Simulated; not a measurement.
# Run report: HfH2, phonon calculation (part 1 of 2)

The run: phonon calculation of HfH2 (I4/mmm, 3 atoms in the cell). Method and program: DFT PBE, scalar-relativistic, plane waves, PAW, no spin polarisation.

It belongs to a series of runs on one base structure; here: electron-phonon coupling, resistivity and closed forms of Tc. Figures and captions count atoms from 1; the log counts them from 0 in places.

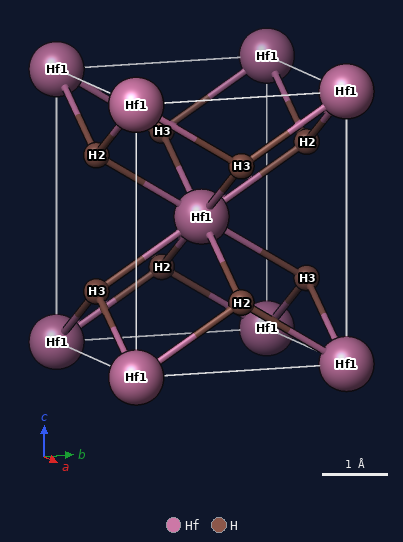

The structure (ball-and-stick view of the cell 2 times as large as that of the calculation, set on its symmetry axes, seen slightly off an axis; atoms are numbered from 1 in the order of the input). An atom can appear more than once, as a periodic image.

### Input file
```yaml
crystal:
  lattice:
    - [-1.7472099213, 1.7472099213, 2.1495388109]
    - [1.7472099213, -1.7472099213, 2.1495388109]
    - [1.7472099213, 1.7472099213, -2.1495388109]
  atoms:
    - { symbol: Hf, position: [0.0, 0.0, 0.0] }
    - { symbol: H, position: [0.75, 0.25, 0.5] }
    - { symbol: H, position: [0.25, 0.75, 0.5] }
basis:
  ecutwfc: 420
  ecutrho_ratio: 4
kpoints:
  mp_grid: { grid: [14, 14, 14] }
hamiltonian:
  xc: pbe
scf:
  occupations: { method: methfessel_paxton, width: 0.2 }
output: {}
phonons:
  supercell: [2, 2, 2]
  qpath:
    path:
      - [[0.0, 0.0, 0.0], [0.0, 0.0, 0.5], [0.25, 0.25, 0.25], [0.0, 0.5, 0.0], [0.0, 0.0, 0.0], [0.5, 0.5, -0.5], [0.41517321, 0.58482679, -0.41517321]]
      - [[-0.41517321, 0.41517321, 0.41517321], [0.0, 0.0, 0.0]]
      - [[0.0, 0.0, 0.5], [-0.33034641, 0.33034641, 0.5]]
      - [[0.5, 0.5, -0.33034641], [0.5, 0.5, -0.5]]
    npoints: 6
  electrical_resistivity: { mesh: [28, 28, 28], temperatures: [50, 100, 200, 300, 500] }
  superconductivity: { mesh: [28, 28, 28], eliashberg_equations: false }
```

Hardware: 8 threads of Arm Neoverse V2, 24 GiB of memory available, shared host.

Run as:
```bash
dft run input.yaml --threads 8 --pin off --max-ram 15360MiB --backend cpu --events-out ev --progress --plain --runs-dir out
```

### Log
```
Warning: phonons: the dynamical matrix that this run interpolates holds no multipole term above the dipole-dipole one, and a site of this crystal is no centre of inversion, so its interpolated transverse optical and acoustic branches and sound speeds can stay off near Gamma, and the density of states and the thermodynamics with them. What a run solves at a wave vector of phonons.qpoints, Gamma apart, where the deck admits one, is free of this, and under fd what a larger phonons.supercell samples
Engine: dft, aarch64-unknown-linux-gnu
Pseudopotentials: kind: paw
Pseudopotential: Hf, paw, valence charge 26, recommended cutoff 420 eV (normal), Hf.paw
Pseudopotential: H, paw, valence charge 1, recommended cutoff 420 eV (normal), H.paw
Functional definition: PBE
  parameter kappa = 0.804
  parameter beta = 0.06672455060314922
  exchange = pbe_x(kappa = kappa, mu = beta*pi^2/3)
  correlation = pbe_c(beta = beta)
Crystal: 24 atoms, lattice volume = 209.984 Å³
Basis set: ecut = 420 eV, 4075 PW (Γ), exchange–correlation on 90×90×90 points (8 copies of the dense FFT grid, shifted against one another)
Bands: 144, of which v1, the nominal top of the filled ones, is band 112 counted from 1 (111 counted from 0)
Symmetry: 128 space group operations
k-points: 40 of 343
Non-local potential: Hf, projectors of the file, l = 0: 3, l = 1: 2, l = 2: 2, l = 3: 3
Non-local potential: H, projectors of the file, l = 0: 2, l = 1: 1
PAW form: soft (Blöchl's): semilocal exchange-correlation on the pseudo side does not see the compensation charge
PAW one-centre angular grid: Hf, 590 points (default); XC on 64 Gauss nodes
PAW one-centre angular grid: H, 110 points (default); XC on 64 Gauss nodes
Initial density: handed on by an earlier stage of this run
Initial wavefunctions: those handed on with the density
Functional: x = pbe(κ = 0.804, μ = 0.2195149727645171), c = pbe(β = 0.06672455060314922)
SCF iter   1: F=—  HF=-126036.190924 eV  |F-HF|=—  |Δ(HF+E_count)|=         —  Δρ=1.55e-7  dr2=3.95e-11  ethr=1.00e-12  ⟨swp⟩=3.0  Hψ=14305  notcnv=0
preconditioner: auto → Kerker (q_TF=auto, 2.758 Å⁻¹)  [metal: Δε(μ)=0.030 eV  Ē_g=18.618 eV  σ=0.200 eV  W_gap=0.13  n_scr=62 (ndim 8)  ℏωp=37.0 eV  f_vac=0.000  D(μ)=3.34/eV (n_scr^D=14)]
SCF iter   2: F=-126036.190924 eV  HF=-126036.190924 eV  |F-HF|=4.37e-11  |Δ(HF+E_count)|=  4.37e-11  S|Δr|=    0.00e0  Δρ=1.20e-7  dr2=2.19e-11  ethr=1.00e-12  ⟨swp⟩=4.5  Hψ=18654  notcnv=0
SCF 1 converged in 2 iterations: F = -126036.190924 eV  dr2 = 2.19e-11
  greatest PAW one-centre occupation: 0.998 electrons in one spin orbital (limit 2), on the Hf atom at site 21 (counted from 0), in its partial waves of l = 3
Crystal: 3 atoms, lattice volume = 26.248 Å³
Basis set: ecut = 420 eV, 527 PW (Γ), exchange–correlation on 48×48×48 points (8 copies of the dense FFT grid, shifted against one another)
Bands: 18, of which v1, the nominal top of the filled ones, is band 14 counted from 1 (13 counted from 0)
Symmetry: 16 space group operations
k-points: 244 of 2744
Initial density: read from a saved state, or passed on in memory by an earlier SCF of this step, an earlier step, the calling program or the single point that the run made first
Initial wavefunctions: pseudopotential atomic-orbital guess
iter 1 solved again at ethr=6.84e-9 eV; its pass at ethr=3.10e-3 eV (dr2=1.92e-6 eV) is discarded
SCF iter   1: F=—  HF=-15754.523859 eV  |F-HF|=—  |Δ(HF+E_count)|=         —  Δρ=3.63e-7  dr2=1.73e-11  ethr=6.84e-9  ⟨swp⟩=3.7  Hψ=32815  notcnv=0
eigensolver tolerance schedule: the retry pair's looser diagonalisation over-reported the residual by 110805.48 of it (diagonalisation noise at 0.32 of the residual, at the tolerance the schedule requests for it); recorded, not acted on — ethr = c·dr2/N_el stays at c = 1.0e-1
preconditioner: auto → Kerker (q_TF=auto, 2.758 Å⁻¹)  [metal: Δε(μ)=0.030 eV  Ē_g=18.631 eV  σ=0.200 eV  W_gap=0.13  n_scr=12 (ndim 8)  ℏωp=37.0 eV  f_vac=0.000  D(μ)=0.42/eV (n_scr^D=0)]
SCF iter   2: F=-15754.523866 eV  HF=-15754.523866 eV  |F-HF|=5.46e-12  |Δ(HF+E_count)|=   6.83e-6  S|Δr|=    0.00e0  Δρ=1.73e-7  dr2=3.15e-12  ethr=1.00e-12  ⟨swp⟩=6.2  Hψ=18406  notcnv=0
SCF 2 converged in 2 iterations: F = -15754.523866 eV  dr2 = 3.15e-12
  greatest PAW one-centre occupation: 0.998 electrons in one spin orbital (limit 2), on the Hf atom at site 0 (counted from 0), in its partial waves of l = 3
phonons: the bands overlap, so this run is a metal and interpolates without the dipole-dipole term. If the crystal is really an insulator or semiconductor, its LO-TO splitting is missing
Symmetry: 2 space group operations
k-points: 100 of 343 (time reversal used)
iter 1 solved again at ethr=1.50e-8 eV; its pass at ethr=3.10e-3 eV (dr2=3.35e-5 eV) is discarded
SCF iter   1: F=—  HF=-126036.190974 eV  |F-HF|=—  |Δ(HF+E_count)|=         —  Δρ=1.81e-4  dr2=3.27e-5  ethr=1.50e-8  ⟨swp⟩=2.2  Hψ=50516  notcnv=0  defer=100
SCF iter   2: F=—  HF=-126036.190964 eV  |F-HF|=—  |Δ(HF+E_count)|=   9.48e-6  S|Δr|=    0.00e0  Δρ=8.50e-5  dr2=1.12e-5  ethr=1.46e-8  ⟨swp⟩=2.2  Hψ=17527  notcnv=0  defer=100
SCF iter   3: F=—  HF=-126036.190881 eV  |F-HF|=—  |Δ(HF+E_count)|=   8.25e-5  S|Δr|=    0.00e0  Δρ=1.56e-5  dr2=2.03e-6  ethr=4.99e-9  ⟨swp⟩=2.0  Hψ=23533  notcnv=0  defer=100
SCF iter   4: F=—  HF=-126036.190881 eV  |F-HF|=—  |Δ(HF+E_count)|=   5.46e-7  S|Δr|=    0.00e0  Δρ=4.78e-6  dr2=6.56e-8  ethr=9.06e-10  ⟨swp⟩=2.2  Hψ=20756  notcnv=0  defer=100
SCF iter   5: F=—  HF=-126036.190881 eV  |F-HF|=—  |Δ(HF+E_count)|=   2.30e-9  S|Δr|=    0.00e0  Δρ=2.08e-6  dr2=1.44e-8  ethr=2.93e-11  ⟨swp⟩=2.0  Hψ=23537  notcnv=0  defer=100
SCF iter   6: F=—  HF=-126036.190881 eV  |F-HF|=—  |Δ(HF+E_count)|=   8.12e-9  S|Δr|=    0.00e0  Δρ=1.16e-6  dr2=4.57e-9  ethr=6.42e-12  ⟨swp⟩=2.0  Hψ=23588  notcnv=0  defer=100
SCF iter   7: F=—  HF=-126036.190881 eV  |F-HF|=—  |Δ(HF+E_count)|=   1.75e-9  S|Δr|=    0.00e0  Δρ=3.79e-7  dr2=3.93e-10  ethr=2.04e-12  ⟨swp⟩=2.0  Hψ=22213  notcnv=0  defer=100
SCF iter   8: F=—  HF=-126036.190881 eV  |F-HF|=—  |Δ(HF+E_count)|=  5.82e-11  S|Δr|=    0.00e0  Δρ=8.72e-8  dr2=2.61e-11  ethr=1.00e-12  ⟨swp⟩=1.0  Hψ=12316  notcnv=0  defer=100
SCF iter   9: F=—  HF=-126036.190881 eV  |F-HF|=—  |Δ(HF+E_count)|=    0.00e0  S|Δr|=    0.00e0  Δρ=4.50e-8  dr2=4.59e-12  ethr=1.00e-12  ⟨swp⟩=7.6  Hψ=78338  notcnv=0
SCF iter  10: F=-126036.190881 eV  HF=-126036.190881 eV  |F-HF|=7.28e-11  |Δ(HF+E_count)|=  1.46e-11  S|Δr|=    0.00e0  Δρ=2.17e-8  dr2=1.35e-12  ethr=1.00e-12  ⟨swp⟩=6.5  Hψ=67328  notcnv=0
SCF 3 converged in 10 iterations: F = -126036.190881 eV  dr2 = 1.35e-12
  greatest PAW one-centre occupation: 0.998 electrons in one spin orbital (limit 2), on the Hf atom at site 9 (counted from 0), in its partial waves of l = 3
iter 1 solved again at ethr=5.20e-9 eV; its pass at ethr=3.10e-3 eV (dr2=1.17e-5 eV) is discarded
SCF iter   1: F=—  HF=-126036.190911 eV  |F-HF|=—  |Δ(HF+E_count)|=         —  Δρ=8.22e-5  dr2=1.21e-5  ethr=5.20e-9  ⟨swp⟩=2.0  Hψ=41756  notcnv=0  defer=100
SCF iter   2: F=—  HF=-126036.190909 eV  |F-HF|=—  |Δ(HF+E_count)|=   1.75e-6  S|Δr|=    0.00e0  Δρ=5.11e-5  dr2=4.83e-6  ethr=5.20e-9  ⟨swp⟩=1.4  Hψ=12366  notcnv=0  defer=100
SCF iter   3: F=—  HF=-126036.190908 eV  |F-HF|=—  |Δ(HF+E_count)|=   1.26e-6  S|Δr|=    0.00e0  Δρ=6.16e-6  dr2=7.31e-8  ethr=2.16e-9  ⟨swp⟩=2.0  Hψ=14733  notcnv=0  defer=100
SCF iter   4: F=—  HF=-126036.190908 eV  |F-HF|=—  |Δ(HF+E_count)|=   7.65e-8  S|Δr|=    0.00e0  Δρ=4.45e-6  dr2=4.05e-8  ethr=3.26e-11  ⟨swp⟩=2.3  Hψ=24100  notcnv=0  defer=100
SCF iter   5: F=—  HF=-126036.190908 eV  |F-HF|=—  |Δ(HF+E_count)|=   1.34e-9  S|Δr|=    0.00e0  Δρ=1.24e-6  dr2=3.13e-9  ethr=1.81e-11  ⟨swp⟩=2.3  Hψ=17684  notcnv=0  defer=100
SCF iter   6: F=—  HF=-126036.190908 eV  |F-HF|=—  |Δ(HF+E_count)|=  1.02e-10  S|Δr|=    0.00e0  Δρ=3.06e-7  dr2=2.27e-10  ethr=1.40e-12  ⟨swp⟩=2.0  Hψ=23537  notcnv=0  defer=100
SCF iter   7: F=—  HF=-126036.190908 eV  |F-HF|=—  |Δ(HF+E_count)|=  1.02e-10  S|Δr|=    0.00e0  Δρ=1.59e-7  dr2=7.51e-11  ethr=1.00e-12  ⟨swp⟩=2.0  Hψ=17708  notcnv=0  defer=100
SCF iter   8: F=—  HF=-126036.190908 eV  |F-HF|=—  |Δ(HF+E_count)|=  1.46e-10  S|Δr|=    0.00e0  Δρ=4.84e-8  dr2=8.20e-12  ethr=1.00e-12  ⟨swp⟩=2.0  Hψ=20203  notcnv=0  defer=100
SCF iter   9: F=-126036.190908 eV  HF=-126036.190908 eV  |F-HF|=1.46e-11  |Δ(HF+E_count)|=  1.46e-11  S|Δr|=    0.00e0  Δρ=2.48e-8  dr2=2.09e-12  ethr=1.00e-12  ⟨swp⟩=7.3  Hψ=72457  notcnv=0
SCF 4 converged in 9 iterations: F = -126036.190908 eV  dr2 = 2.09e-12
iter 1 solved again at ethr=1.00e-12 eV; its pass at ethr=3.10e-3 eV (dr2=6.90e-10 eV) is discarded
SCF iter   1: F=—  HF=-126036.190908 eV  |F-HF|=—  |Δ(HF+E_count)|=         —  Δρ=1.04e-6  dr2=7.00e-10  ethr=1.00e-12  ⟨swp⟩=2.1  Hψ=51174  notcnv=0  defer=17
SCF iter   2: F=—  HF=-126036.190908 eV  |F-HF|=—  |Δ(HF+E_count)|=   1.79e-8  S|Δr|=    0.00e0  Δρ=5.58e-7  dr2=3.24e-10  ethr=1.00e-12  ⟨swp⟩=2.9  Hψ=24000  notcnv=0  defer=17
SCF iter   3: F=—  HF=-126036.190908 eV  |F-HF|=—  |Δ(HF+E_count)|=  1.46e-11  S|Δr|=    0.00e0  Δρ=2.90e-7  dr2=8.75e-11  ethr=1.00e-12  ⟨swp⟩=1.0  Hψ=12316  notcnv=0  defer=17
SCF iter   4: F=—  HF=-126036.190908 eV  |F-HF|=—  |Δ(HF+E_count)|=  4.37e-11  S|Δr|=    0.00e0  Δρ=7.04e-8  dr2=1.17e-11  ethr=1.00e-12  ⟨swp⟩=1.0  Hψ=12316  notcnv=0  defer=17
SCF iter   5: F=-126036.190908 eV  HF=-126036.190908 eV  |F-HF|=0.00e0  |Δ(HF+E_count)|=  1.46e-11  S|Δr|=    0.00e0  Δρ=3.44e-8  dr2=2.16e-12  ethr=1.00e-12  ⟨swp⟩=7.1  Hψ=76979  notcnv=0
SCF 5 converged in 5 iterations: F = -126036.190908 eV  dr2 = 2.16e-12
Initial density: superposition of atomic densities (neutral atoms: chi_scale 0, normalization atom), corrected by the library's trained network
SCF iter   1: F=—  HF=-15754.523129 eV  |F-HF|=—  |Δ(HF+E_count)|=         —  Δρ=1.55e-3  dr2=2.63e-4  ethr=1.77e-3  ⟨swp⟩=4.3  Hψ=17601  notcnv=0
preconditioner: auto → Kerker (q_TF=auto, 2.758 Å⁻¹)  [metal: Δε(μ)=0.033 eV  Ē_g=18.624 eV  σ=0.200 eV  W_gap=0.14  n_scr=12 (ndim 8)  ℏωp=37.0 eV  f_vac=0.000  D(μ)=0.42/eV (n_scr^D=0)]
SCF iter   2: F=—  HF=-15754.523663 eV  |F-HF|=—  |Δ(HF+E_count)|=   5.34e-4  S|Δr|=    0.00e0  Δρ=9.20e-4  dr2=9.83e-5  ethr=9.39e-7  ⟨swp⟩=2.2  Hψ=9758  notcnv=0
SCF iter   3: F=—  HF=-15754.523876 eV  |F-HF|=—  |Δ(HF+E_count)|=   2.13e-4  S|Δr|=    0.00e0  Δρ=2.26e-4  dr2=9.59e-6  ethr=3.51e-7  ⟨swp⟩=2.0  Hψ=6746  notcnv=0
SCF iter   4: F=—  HF=-15754.523863 eV  |F-HF|=—  |Δ(HF+E_count)|=   1.27e-5  S|Δr|=    0.00e0  Δρ=8.98e-5  dr2=1.57e-6  ethr=3.42e-8  ⟨swp⟩=2.0  Hψ=7820  notcnv=0
SCF iter   5: F=—  HF=-15754.523865 eV  |F-HF|=—  |Δ(HF+E_count)|=   2.31e-6  S|Δr|=    0.00e0  Δρ=3.66e-5  dr2=2.20e-7  ethr=5.61e-9  ⟨swp⟩=2.1  Hψ=6292  notcnv=0
SCF iter   6: F=—  HF=-15754.523866 eV  |F-HF|=—  |Δ(HF+E_count)|=   3.19e-7  S|Δr|=    0.00e0  Δρ=6.14e-6  dr2=6.05e-9  ethr=7.86e-10  ⟨swp⟩=2.1  Hψ=6822  notcnv=0
SCF iter   7: F=—  HF=-15754.523866 eV  |F-HF|=—  |Δ(HF+E_count)|=   4.28e-9  S|Δr|=    0.00e0  Δρ=9.06e-7  dr2=1.74e-10  ethr=2.16e-11  ⟨swp⟩=2.6  Hψ=7693  notcnv=0
SCF iter   8: F=-15754.523866 eV  HF=-15754.523866 eV  |F-HF|=7.28e-12  |Δ(HF+E_count)|=  9.09e-12  S|Δr|=    0.00e0  Δρ=1.86e-7  dr2=6.42e-12  ethr=1.00e-12  ⟨swp⟩=3.4  Hψ=12312  notcnv=0
SCF 6 converged in 8 iterations: F = -15754.523866 eV  dr2 = 6.42e-12
NSCF: frozen V_eff on 1639 k-points
SCF converged after 2 iterations
Stability not checked: this state was not tested for a lower state beside it, because cold or Methfessel-Paxton smearing, or corrected tetrahedra, fill the levels in a way that the test cannot read (fill_not_monotonic; see scf.lower_state_search)
Free energy (F): -126036.190924 eV
Harris-Foulkes:  -126036.190924 eV  (|F-HF|=4.37e-11)
Internal energy: -126036.204113 eV  (E = F + TS)
E sigma→0 (E₀):  -126036.194221 eV
Entropy (-TS):   0.013189 eV (0.550 meV/atom)
Fermi energy:    18.415932 eV
--- Per-component energies (eV) ---
  E_band       = -11.770846
  E_kinetic    = 3620.756091
  E_local      = -42707.377445  (includes V_loc(G=0)·N_el)
  E_nonlocal   = -9934.302047
  E_hartree    = 19971.796933
  E_xc         = -2551.454712
  E_vxc        = -2327.551056  (∫ρ·V_xc dr)
  E_paw        = -55421.394725  (= ΣΔE_a)
  E_vpaw       = 11393.129649  (= ΣTr[D̂ρ^β])
  E_aug_tail   = -0.020083  (compensation charges beyond the density's cutoff)
  E_ewald      = -39014.208127
  E_smearing   = 0.013189  (= −TS)
  E_closure    = -0.000000  (closes the sum)
  Σ components = -126036.190924   (vs F -126036.190924, Δ=0.00e0)
--- Forces (eV/Å), atoms counted from 1 ---
  atom   1  Hf     0.00000000    -0.00000000     0.00000000
  atom   2  H      0.00000000    -0.00000000    -0.00000000
  atom   3  H     -0.00000000    -0.00000000    -0.00000000
  atom   4  Hf     0.00000000    -0.00000000    -0.00000000
  atom   5  H     -0.00000000    -0.00000000     0.00000000
  atom   6  H      0.00000000     0.00000000     0.00000000
  atom   7  Hf     0.00000000    -0.00000000    -0.00000000
  atom   8  H     -0.00000000    -0.00000000    -0.00000000
  atom   9  H     -0.00000000     0.00000000     0.00000000
  atom  10  Hf     0.00000000    -0.00000000    -0.00000000
  atom  11  H     -0.00000000    -0.00000000    -0.00000000
  atom  12  H      0.00000000     0.00000000     0.00000000
  atom  13  Hf     0.00000000    -0.00000000    -0.00000000
  atom  14  H     -0.00000000     0.00000000    -0.00000000
  atom  15  H     -0.00000000     0.00000000    -0.00000000
  atom  16  Hf     0.00000000     0.00000000    -0.00000000
  atom  17  H      0.00000000     0.00000000     0.00000000
  atom  18  H      0.00000000     0.00000000     0.00000000
  atom  19  Hf     0.00000000     0.00000000     0.00000000
  atom  20  H     -0.00000000     0.00000000     0.00000000
  atom  21  H     -0.00000000    -0.00000000    -0.00000000
  atom  22  Hf     0.00000000     0.00000000     0.00000000
  atom  23  H     -0.00000000     0.00000000     0.00000000
  atom  24  H     -0.00000000     0.00000000    -0.00000000
  max |Σ_I F_I| component: 2.63e-18 eV/Å
--- Band table (eV; the first three rows and the last of 40) ---
```

Timing: the PBE phonon run behind this needed 4.3 min (wall time) on 8 threads of Arm Neoverse V2. The machine was shared with other jobs. The program was a development build.
